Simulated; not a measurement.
# Run report: MgSe, geometry relaxation (part 1 of 2)

MgSe (2 atoms in the cell), computed with DFT, r2SCAN, plane waves, PAW, no spin polarisation.

The structure was built on a prototype by a generator. The geometry comes from this level: PBE.

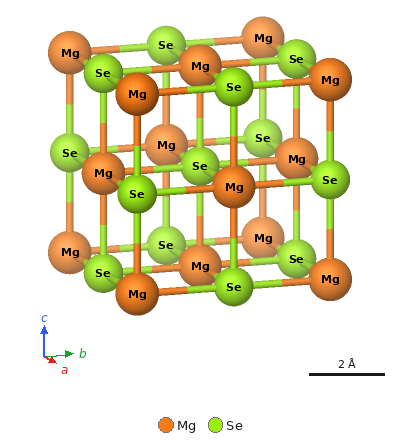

Fig. 1: The structure as given in the input (ball-and-stick view of the cell 4 times as large as that of the calculation, set on its symmetry axes, seen slightly off an axis). An atom can appear more than once, as a periodic image.

## Summary

- outcome: converged
- space group (tolerance 0.01 Å): Fm-3m (225)
- electrons treated: 26
- free energy: −7407.4558 eV
- Fermi energy: 8.599 eV
- gap on the k-point mesh: 2.48 eV
- pressure: −0.01 GPa
- final volume: 40.97 Å³
- largest force (length of the vector) at the end: under 0.001 eV/Å
- final cell: a = 3.870 Å, b = 3.870 Å, c = 3.870 Å, α = 60.00°, β = 60.00°, γ = 60.00°
- hardware: 2 threads of Arm Neoverse V1, 24 GiB of memory available, shared host
- wall time: 6.8 s (CPU time 13 s)
- peak memory: 0.43 GiB

## Input
```yaml
crystal:
  lattice:
    - [0.0, 2.7541972801, 2.7541972801]
    - [2.7541972801, 0.0, 2.7541972801]
    - [2.7541972801, 2.7541972801, 0.0]
  atoms:
    - { symbol: Mg, position: [0.0, 0.0, 0.0] }
    - { symbol: Se, position: [0.5, 0.5, 0.5] }
kpoints:
  mp_grid: { grid: [8, 8, 8] }
hamiltonian:
  xc: r2scan
scf:
  occupations: { method: fermi_dirac, width: 0.02 }
relax:
  f_tol: 0.005
  cell: {}
output:
  write_density: true
  write_potential: true
  elf: true
  volumetric_format: npy
```

Command:
```bash
dft run input.yaml --threads 2 --pin off --max-ram 2211MiB --backend cpu --events-out ev --progress --plain --runs-dir out
```

## Output
```
Engine: dft, aarch64-unknown-linux-gnu
Pseudopotentials: kind: paw
Pseudopotential: Mg, paw, valence charge 10, recommended cutoff 500 eV (meta_gga), Mg.paw
Pseudopotential: Se, paw, valence charge 16, recommended cutoff 500 eV (meta_gga), Se.paw
Functional definition: r2SCAN
  parameter k0 = 0.174
  parameter k1 = 0.065
  parameter a1 = 4.9479
  exchange = r2scan_x(k0 = k0, k1 = k1, a1 = a1)
  correlation = r2scan_c
Crystal: 2 atoms, lattice volume = 41.784 Å³
Basis set: ecut = 500 eV, 1067 PW (Γ), exchange–correlation on 120×120×120 points (64 copies of the dense FFT grid, shifted against one another)
Bands: 17, of which v1, the nominal top of the filled ones, is band 13 counted from 1 (12 counted from 0)
Symmetry: 48 space group operations
Space group: Fm-3m (ITA 225), of the structure as read, at distance tolerance 3.5e-5 Å
k-points: 29 of 512
Non-local potential: Mg, projectors of the file, l = 0: 3, l = 1: 2, l = 2: 1
Non-local potential: Se, projectors of the file, l = 0: 2, l = 1: 2, l = 2: 3, l = 3: 1
PAW form: soft (Blöchl's): semilocal exchange-correlation on the pseudo side does not see the compensation charge
PAW frozen core: Mg, regenerated for the run's functional (the file was generated under x = pbe(κ = 0.804, μ = 0.2195149727645171), c = pbe(β = 0.06672455060314922))
PAW frozen core: Se, regenerated for the run's functional (the file was generated under x = pbe(κ = 0.804, μ = 0.2195149727645171), c = pbe(β = 0.06672455060314922))
PAW one-centre angular grid: Mg, 302 points (default); XC on 224 Gauss nodes
PAW one-centre angular grid: Se, 590 points (default); XC on 160 Gauss nodes
Initial density: superposition of atomic densities (neutral atoms: chi_scale 0, normalization atom), corrected by the library's trained network
Initial wavefunctions: pseudopotential atomic-orbital guess
Functional: x = r2scan, c = r2scan; τ floored in thin density (d = 2e-4 eV/Å³)
SCF iter   1: F=—  HF=-7407.415795 eV  |F-HF|=—  |Δ(HF+E_count)|=         —  Δρ=6.54e-3  dr2=1.29e-2  dr2_τ=6.85e-3  ethr=1.77e-3  ⟨swp⟩=6.1  Hψ=2462  notcnv=0
preconditioner: auto → none  [insulator: Δε(μ)=2.432 eV  Ē_g=11.967 eV  σ=0.020 eV  W_gap=1.00  n_scr=14 (ndim 8)  ℏωp=16.2 eV  f_vac=0.000  D(μ)=0.00/eV (n_scr^D=0)  ε∞_Penn≈2.8]
SCF iter   2: F=—  HF=-7407.452103 eV  |F-HF|=—  |Δ(HF+E_count)|=   3.63e-2  Δρ=2.36e-3  dr2=1.66e-3  dr2_τ=8.86e-5  ethr=4.96e-5  ⟨swp⟩=2.7  Hψ=1254  notcnv=0
SCF iter   3: F=—  HF=-7407.452482 eV  |F-HF|=—  |Δ(HF+E_count)|=   3.79e-4  Δρ=6.22e-4  dr2=1.16e-4  dr2_τ=4.49e-6  ethr=6.37e-6  ⟨swp⟩=3.0  Hψ=987  notcnv=0
SCF iter   4: F=—  HF=-7407.452515 eV  |F-HF|=—  |Δ(HF+E_count)|=   3.30e-5  Δρ=1.34e-4  dr2=4.92e-6  dr2_τ=1.51e-7  ethr=4.45e-7  ⟨swp⟩=2.1  Hψ=633  notcnv=0
SCF iter   5: F=—  HF=-7407.452517 eV  |F-HF|=—  |Δ(HF+E_count)|=   2.20e-6  Δρ=2.34e-5  dr2=4.02e-7  dr2_τ=1.99e-8  ethr=1.89e-8  ⟨swp⟩=2.0  Hψ=597  notcnv=0
SCF iter   6: F=-7407.452517 eV  HF=-7407.452517 eV  |F-HF|=1.06e-8  |Δ(HF+E_count)|=   8.66e-8  Δρ=5.67e-6  dr2=9.32e-9  dr2_τ=5.49e-10  ethr=3.85e-10  ⟨swp⟩=7.9  Hψ=2869  notcnv=0
SCF 1 converged in 6 iterations: F = -7407.452517 eV  dr2 = 9.32e-9
  Residual-converged pass: ⟨swp⟩=1.0  Hψ=610  notcnv=0  max |occ|·‖R‖ = 7.1e-9 eV (tolerance 1.0e-8 eV)  dr2=9.32e-9  dr2_τ=5.49e-10  dr2_onsite=6.38e-9  max |Δocc| = 0.0e0
  greatest PAW one-centre occupation: 1.000 electrons in one spin orbital (limit 2), on the Mg atom at site 0 (counted from 0), in its partial waves of l = 0
relax step   1: F+E_penalty+E_count = -7407.45251689 eV  Δ(F+E_penalty+E_count) = +0.000e0 eV  max|allowed force component| = 7.415e-29 eV/Å  Δτ_max = 0.0000 Å  P = -1.259 GPa  Ω = 41.784 Å³  (6 SCF iters, dr2 threshold 1.00e-7 eV, accepted)
Crystal: 2 atoms, lattice volume = 40.677 Å³
Basis set: ecut = 500 eV, 1037 PW (Γ), exchange–correlation on 120×120×120 points (64 copies of the dense FFT grid, shifted against one another)
Initial density: handed on by an earlier stage of this run
Initial wavefunctions: those handed on with the density
iter 1 solved again at ethr=1.94e-6 eV; its pass at ethr=3.10e-3 eV (dr2=5.04e-4 eV) is discarded
SCF iter   1: F=—  HF=-7407.452571 eV  |F-HF|=—  |Δ(HF+E_count)|=         —  Δρ=9.34e-4  dr2=5.02e-4  dr2_τ=9.86e-4  ethr=1.94e-6  ⟨swp⟩=1.9  Hψ=2976  notcnv=0
preconditioner: auto → none  [insulator: Δε(μ)=2.454 eV  Ē_g=12.077 eV  σ=0.020 eV  W_gap=1.00  n_scr=14 (ndim 8)  ℏωp=16.5 eV  f_vac=0.000  D(μ)=0.00/eV (n_scr^D=0)  ε∞_Penn≈2.9]
SCF iter   2: F=—  HF=-7407.455441 eV  |F-HF|=—  |Δ(HF+E_count)|=   2.87e-3  Δρ=5.15e-4  dr2=1.02e-4  dr2_τ=4.21e-6  ethr=1.93e-6  ⟨swp⟩=2.0  Hψ=812  notcnv=0
SCF iter   3: F=—  HF=-7407.455463 eV  |F-HF|=—  |Δ(HF+E_count)|=   2.25e-5  Δρ=2.28e-4  dr2=1.45e-5  dr2_τ=9.41e-7  ethr=3.91e-7  ⟨swp⟩=2.3  Hψ=672  notcnv=0
SCF iter   4: F=—  HF=-7407.455474 eV  |F-HF|=—  |Δ(HF+E_count)|=   1.03e-5  Δρ=2.57e-5  dr2=2.62e-7  dr2_τ=2.59e-8  ethr=5.59e-8  ⟨swp⟩=2.9  Hψ=734  notcnv=0
SCF iter   5: F=-7407.455474 eV  HF=-7407.455474 eV  |F-HF|=9.52e-9  |Δ(HF+E_count)|=   2.14e-8  Δρ=7.40e-6  dr2=9.16e-9  dr2_τ=5.32e-10  ethr=7.69e-10  ⟨swp⟩=8.0  Hψ=3341  notcnv=0
SCF 2 converged in 5 iterations: F = -7407.455474 eV  dr2 = 9.16e-9
relax step   2: F+E_penalty+E_count = -7407.45547362 eV  Δ(F+E_penalty+E_count) = -2.957e-3 eV  max|allowed force component| = 3.123e-30 eV/Å  Δτ_max = 0.0000 Å  P = +0.474 GPa  Ω = 40.677 Å³  energy of the carried Pulay correction = +1.030e-4 eV  (5 SCF iters, dr2 threshold 2.00e-7 eV, accepted)
Crystal: 2 atoms, lattice volume = 40.974 Å³
iter 1 solved again at ethr=1.23e-7 eV; its pass at ethr=3.10e-3 eV (dr2=3.21e-5 eV) is discarded
SCF iter   1: F=—  HF=-7407.455655 eV  |F-HF|=—  |Δ(HF+E_count)|=         —  Δρ=2.52e-4  dr2=3.69e-5  dr2_τ=7.41e-5  ethr=1.23e-7  ⟨swp⟩=2.0  Hψ=2904  notcnv=0
preconditioner: auto → none  [insulator: Δε(μ)=2.486 eV  Ē_g=12.038 eV  σ=0.020 eV  W_gap=1.00  n_scr=14 (ndim 8)  ℏωp=16.4 eV  f_vac=0.000  D(μ)=0.00/eV (n_scr^D=0)  ε∞_Penn≈2.9]
SCF iter   2: F=—  HF=-7407.455866 eV  |F-HF|=—  |Δ(HF+E_count)|=   2.11e-4  Δρ=1.38e-4  dr2=7.44e-6  dr2_τ=3.06e-7  ethr=1.23e-7  ⟨swp⟩=2.0  Hψ=805  notcnv=0
SCF iter   3: F=—  HF=-7407.455867 eV  |F-HF|=—  |Δ(HF+E_count)|=   1.42e-6  Δρ=5.96e-5  dr2=9.98e-7  dr2_τ=6.84e-8  ethr=2.86e-8  ⟨swp⟩=2.3  Hψ=686  notcnv=0
SCF iter   4: F=-7407.455868 eV  HF=-7407.455868 eV  |F-HF|=1.59e-8  |Δ(HF+E_count)|=   6.52e-7  Δρ=7.17e-6  dr2=1.89e-8  dr2_τ=1.85e-9  ethr=7.69e-10  ⟨swp⟩=7.9  Hψ=2900  notcnv=0
SCF 3 converged in 4 iterations: F = -7407.455868 eV  dr2 = 1.89e-8
relax step   3: F+E_penalty+E_count = -7407.45586782 eV  Δ(F+E_penalty+E_count) = -3.942e-4 eV  max|allowed force component| = 8.850e-30 eV/Å  Δτ_max = 0.0000 Å  P = -0.015 GPa  Ω = 40.974 Å³  energy of the carried Pulay correction = +7.510e-5 eV  (4 SCF iters, dr2 threshold 2.00e-7 eV, accepted)
Initial wavefunctions: pseudopotential atomic-orbital guess (no wavefunctions were taken with the density)
iter 1 solved again at ethr=1.70e-7 eV; its pass at ethr=3.10e-3 eV (dr2=4.41e-5 eV) is discarded
SCF iter   1: F=—  HF=-7407.455794 eV  |F-HF|=—  |Δ(HF+E_count)|=         —  Δρ=9.51e-6  dr2=1.86e-8  dr2_τ=3.21e-8  ethr=1.70e-7  ⟨swp⟩=3.0  Hψ=3615  notcnv=0
eigensolver tolerance schedule: the retry pair's looser diagonalisation over-reported the residual by 2373.40 of it (diagonalisation noise at 0.15 of the residual, at the tolerance the schedule requests for it); recorded, not acted on — ethr = c·dr2/N_el stays at c = 1.0e-1
preconditioner: auto → none  [insulator: Δε(μ)=2.477 eV  Ē_g=12.037 eV  σ=0.020 eV  W_gap=1.00  n_scr=14 (ndim 8)  ℏωp=16.4 eV  f_vac=0.000  D(μ)=0.00/eV (n_scr^D=0)  ε∞_Penn≈2.9]
SCF iter   2: F=—  HF=-7407.455794 eV  |F-HF|=—  |Δ(HF+E_count)|=   1.45e-7  Δρ=5.38e-6  dr2=3.73e-9  dr2_τ=7.14e-10  ethr=7.14e-11  ⟨swp⟩=2.7  Hψ=900  notcnv=0
SCF iter   3: F=—  HF=-7407.455794 eV  |F-HF|=—  |Δ(HF+E_count)|=   8.89e-9  Δρ=2.53e-6  dr2=8.79e-10  dr2_τ=1.10e-10  ethr=1.44e-11  ⟨swp⟩=2.0  Hψ=580  notcnv=0
SCF iter   4: F=-7407.455794 eV  HF=-7407.455794 eV  |F-HF|=1.18e-11  |Δ(HF+E_count)|=   2.69e-9  Δρ=2.02e-7  dr2=1.24e-11  dr2_τ=1.36e-12  ethr=1.00e-12  ⟨swp⟩=4.0  Hψ=2361  notcnv=0
SCF 4 converged in 4 iterations: F = -7407.455794 eV  dr2 = 1.24e-11
relax step   4: F+E_penalty+E_count = -7407.45579417 eV  Δ(F+E_penalty+E_count) = +7.365e-5 eV  max|allowed force component| = 4.684e-31 eV/Å  Δτ_max = 0.0000 Å  P = -0.014 GPa  Ω = 40.974 Å³  stress off target by 1.38e-2 GPa  SCF on the basis re-selected at this cell (its energy is not comparable with the rows above)  (4 SCF iters)
```

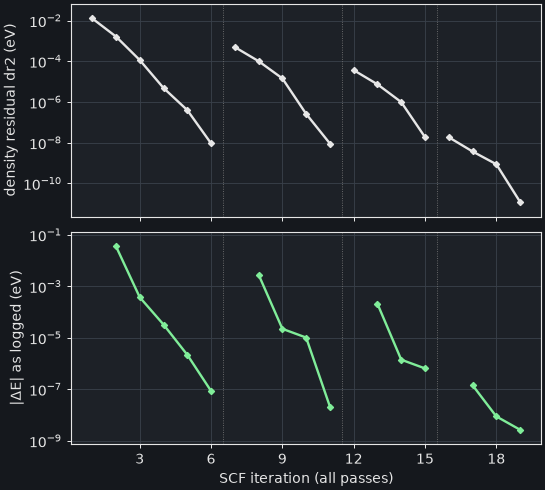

Fig. 2: Convergence of the self-consistent field: density residual dr2 and size of the energy change against the SCF iteration. The dotted lines part the SCF passes of the relaxation: geometry steps, rejected trials and re-solves on a re-selected basis. The passes take 6, 5, 4 and 4 iterations.

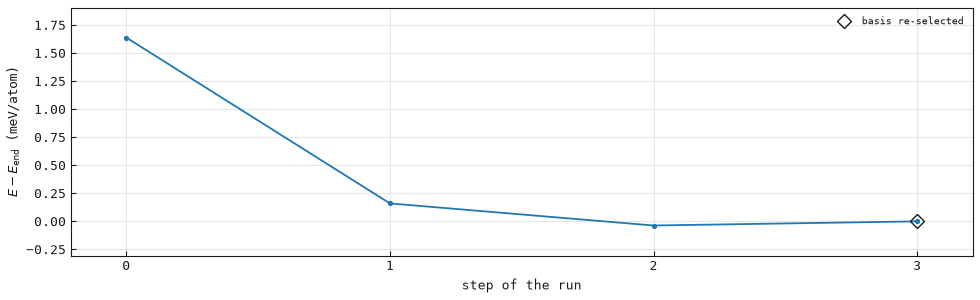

Fig. 3: Progress of the relaxation, step by step (the first geometry is step 0 here and step 1 in the log).

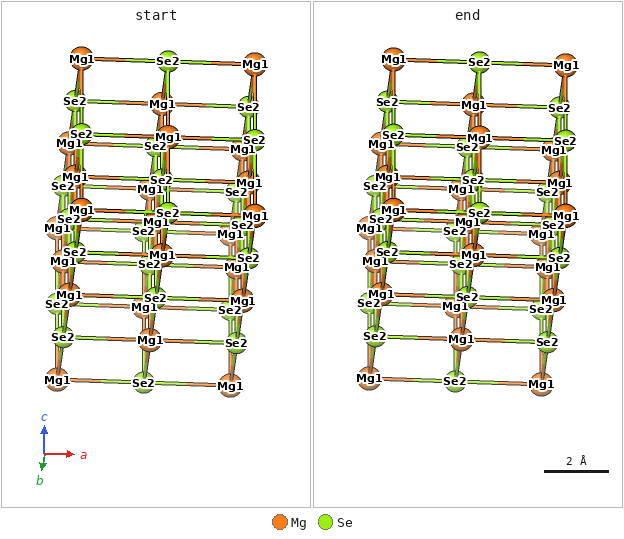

Fig. 4: Before (left) and after (right) the relaxation, at one scale (ball-and-stick view of the cell 4 times as large as that of the calculation, set on its symmetry axes, repeated 1 × 2 × 1, seen at an oblique angle). No atom moves by more than 0.005 Å relative to the cell. The volume changes by −1.9 %, with a = b = c 5.508 → 5.473 Å (−0.7 %). Among the contacts that change: Mg1–Se2 2.754 → 2.736 Å. The space group stays Fm-3m (No. 225). The energy falls by 1.7 meV per atom in 2 geometry steps. All forces vanish by symmetry, so only the cell relaxes. Pressure: −1.26 GPa at the start and −0.01 GPa at the end. A last SCF at the same geometry on a re-selected plane-wave basis shifts the energy by +0.0 meV per atom. (Atoms are counted from 1 in the order of the input.)
